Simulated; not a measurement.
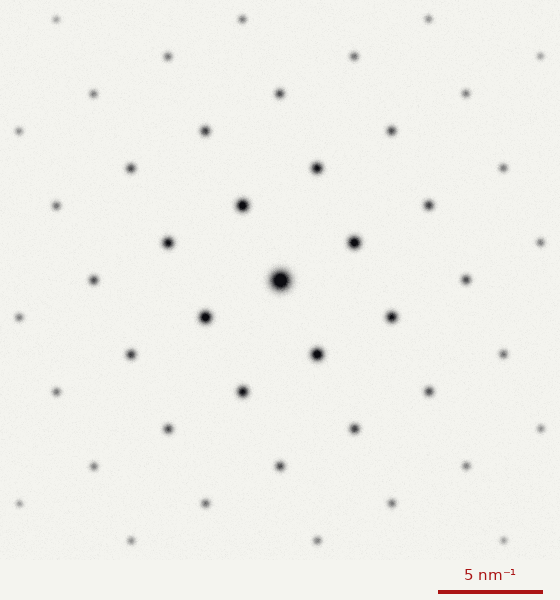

Computed electron diffraction pattern, 80 kV, single scattering only, B = 0.5 Å².

Phase: Ru, space group Pm-3m (No. 221), a = 2.49 Å. Structure: coordinates from a relaxation with the program, DFT, r2SCAN, plane waves (500 eV) with PAW, scalar-relativistic; the starting structure was generated, so it need not be a known form of this composition.

Q: Measure the pattern against the scale bar and name the zone.

A: The spots form a square net with both shortest vectors at d = 2.49 Å, 90.0° apart. They index as 1 0 0 and 0 1 0, so the zone axis is [001] (or an equivalent direction of <001>).

Time and hardware: a run of the r2SCAN relaxation behind this took 23 s on 2 threads of Arm Neoverse V1, with a peak memory of 0.33 GiB. The host was shared, so the time is rough. The program was a development build.
